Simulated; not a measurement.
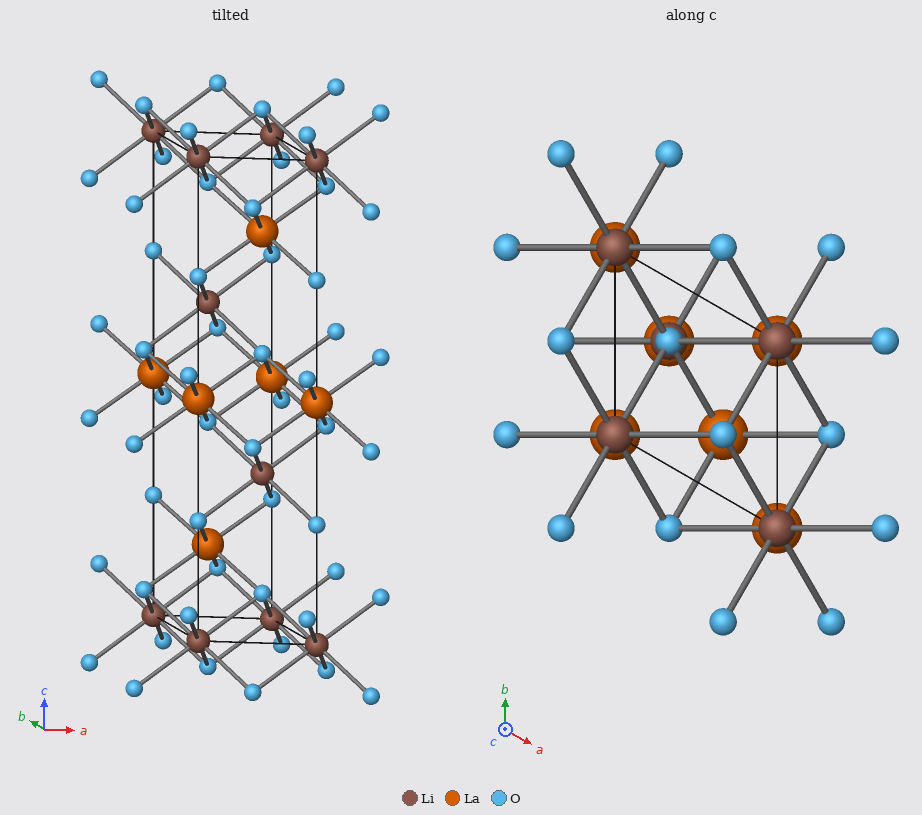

Ball-and-stick representation of a periodic structure, projected slightly off an axis and along the c axis. The wireframe shows the conventional unit cell. A few atoms beyond the faces are included.

LiLaO$_{2}$, α-NaFeO₂ type, space group R-3m (No. 166), a = 3.631 Å, b = 3.631 Å, c = 15.116 Å, α = 90.00°, β = 90.00°, γ = 120.00°. Its origin is a structure type filled with these elements by a generator (whether the compound takes this form wasn't checked). Earlier steps of the study, as a rule a relaxation of our own, may have changed the cell and positions, so they can lie some per cent off the listed ones. It went into a calculation with the program.

This one geometry was computed with an electronic-structure code (DFT, plane waves, PAW) at six levels of theory: HSE06, PBE, LDA, PBE with spin-orbit coupling, dielectric-dependent PBE0 (fraction 1/eps_inf of PBE) and PBE0. It was relaxed beforehand with r2SCAN.

### Which level gives the highest pressure at this volume, and what does that say about its equilibrium volume?

Highest: PBE (1.1 GPa) and PBE with spin-orbit coupling (1.1 GPa), which points to the largest equilibrium volume. Lowest, with the smallest volume: LDA (-5.6 GPa). Levels within 0.5 GPa of each other can't be told apart.

### How does the band gap change with the level of theory?

LDA: a gap of 3.94 eV, indirect; PBE with spin-orbit coupling: a gap of 4.01 eV, indirect; PBE: a gap of 4.05 eV, indirect; HSE06: a gap of 5.38 eV, indirect; dielectric-dependent PBE0 (fraction 1/eps_inf of PBE): a gap of 6.04 eV, indirect; PBE0: a gap of 6.14 eV, indirect.

### Collect the results in a table.

| level | cutoff (eV) | k-mesh of the run's cell | gap (eV) | pressure (GPa) |
| --- | --- | --- | --- | --- |
| HSE06 | 420 | 6×6×6 | 5.38 | -1.1 |
| PBE | 420 | 8×8×8 | 4.05 | 1.1 |
| LDA | 420 | 8×8×8 | 3.94 | -5.6 |
| PBE with spin-orbit coupling | 420 | 8×8×8 | 4.01 | 1.1 |
| dielectric-dependent PBE0 (fraction 1/eps_inf of PBE) | 420 | 6×6×6 | 6.04 | -0.9 |
| PBE0 | 420 | 6×6×6 | 6.14 | -1.0 |

Gaps are taken on the k-mesh or band path of each run.

Timing: 6 timed runs behind this (inputs of 4 atoms) needed 3.5 s to 4.5 min of wall time each (median 2.3 min), on 2 threads of Arm Neoverse V1. Of these: LDA single point, 3.5 s; PBE band structure, 3.9 s; PBE0 single point, 4.2 min; HSE06 single point, 4.3 min. Launch command: `dft run input.yaml --threads 2 --pin off --max-ram 2211MiB --backend cpu --events-out ev --progress --plain --runs-dir out`. Each time covers all that its run computed. The hosts were shared with other jobs. The program was a development build.
